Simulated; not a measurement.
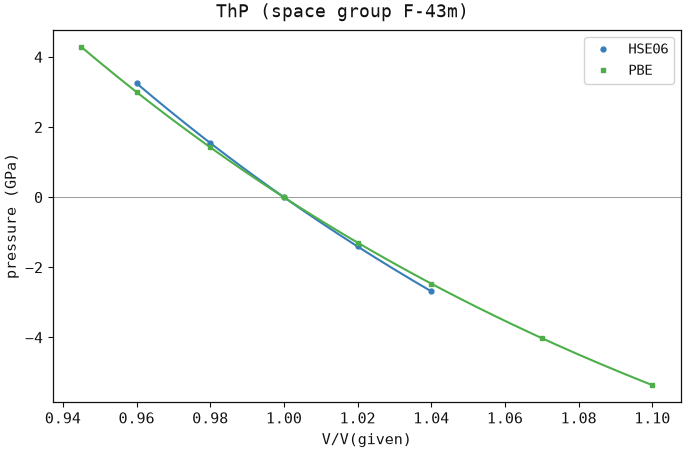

The plot gives the computed pressure against V/V(given), with one curve for each functional, for ThP (space group F-43m).

Calculation: plane-wave density functional theory, PAW datasets, Gaussian smearing 0.05 eV: equation of state, the given cell scaled in volume with shape and atoms relaxed at each volume (as far as symmetry leaves them free); third-order Birch-Murnaghan fit. All runs: no spin polarisation.

- PAW set: soft_2
- wave cutoff: 420 eV
- symmetry use: detected

Settings that differ: HSE06: k mesh 6×6×6; PBE: k mesh 10×10×10; V(given) differs: HSE06 33.17 Å³/atom, PBE 33.35 Å³/atom.

Give the values behind the plot as a table.

HSE06:
```tsv
V/V(given)	pressure (GPa)
0.96	3.248
0.98	1.545
1.00	-0.002
1.02	-1.408
1.04	-2.686
```

PBE:
```tsv
V/V(given)	pressure (GPa)
0.945	4.286
0.960	2.998
0.980	1.422
1.000	-0.005
1.020	-1.297
1.040	-2.468
1.070	-4.022
1.100	-5.362
```

Note: filled bands differ between k-points (HSE06); stress loosely converged (HSE06); the mesh of this hybrid run is coarse for a metal (HSE06).

Wall-clock times with 2 atoms in the input, where recorded: PBE single point (8 runs), 2.4 to 20 s each on 2 threads of Arm Neoverse V1; HSE06 single point (5 runs), 19 s to 2 min each on 4 threads (processor not recorded). Each time covers all that its run computed. Some hosts were shared with other jobs. The program was a development build.
